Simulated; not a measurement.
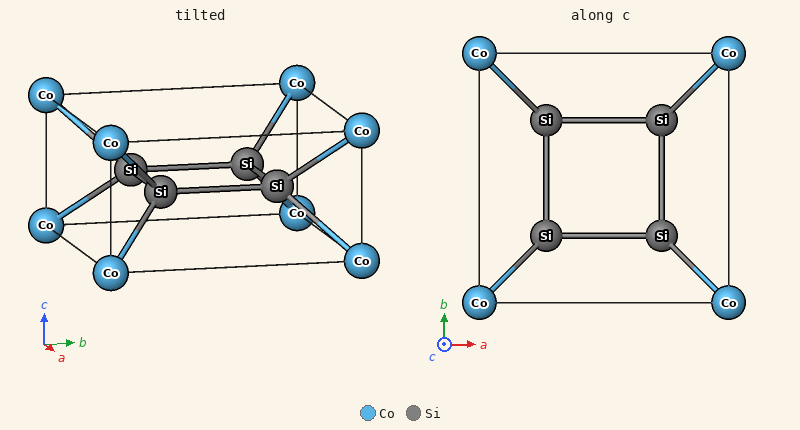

Shown here is a ball-and-stick view of the crystal, taken slightly off an axis and along the c axis. Lines trace the edges of the conventional unit cell. Cell: a = 5.16 Å, b = 5.16 Å, c = 2.64 Å, α = 90.00°, β = 90.00°, γ = 90.00°.

It goes back to a random cell made by a generator, so it need not be a real form of the compound. Earlier steps of the study may have refined or changed the cell and positions. The program was used for an electronic-structure calculation on it.

Describe the arrangement of the atoms.

Chemical formula CoSi₄. Its lattice is primitive tetragonal, its space group P4/mmm (No. 123). Counting shared atoms by their share gives 1 Co, 4 Si, or 5 atoms. About every Co there are eight Si in a cubic arrangement at about 2.4 Å. The Si atoms are each bonded to two Co and two Si (about 2.4 Å to Co, 2.4 Å to Si). Some metal-metal contacts may not be counted. The bonds build a three-dimensional framework.

The numbers come from DFT PBE, scalar-relativistic, plane waves, PAW, using a kinetic-energy cutoff of 420 eV, an 8×8×14 mesh of k-points, Gaussian smearing of 0.1 eV, no spin polarisation (a spin-restricted run, not always the ground state).

Metal or not?

No gap: in this calculation bands cross the Fermi level.

What does a Bader analysis give?

Co -0.56 e; Si +0.14 e.

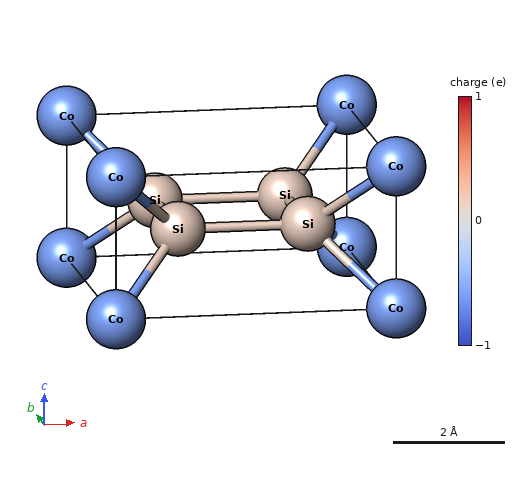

The atoms coloured by those charges. The run's cell of 5 atoms is drawn.

Do the forces and the stress vanish for this geometry?

Yes. All forces vanish to within 0.01 eV/Å. The pressure is 0.0 GPa, close to zero.

The PBE single point behind this (5 atoms in its input) needed 1.7 min of wall time on one thread of Arm Neoverse N1, with a peak memory of 0.49 GiB. Launch command: `dft run input.yaml --threads 1 --pin off --max-ram 2560MiB --backend cpu --events-out ev --progress --plain --runs-dir out`. The host was shared, and the program was a development build.
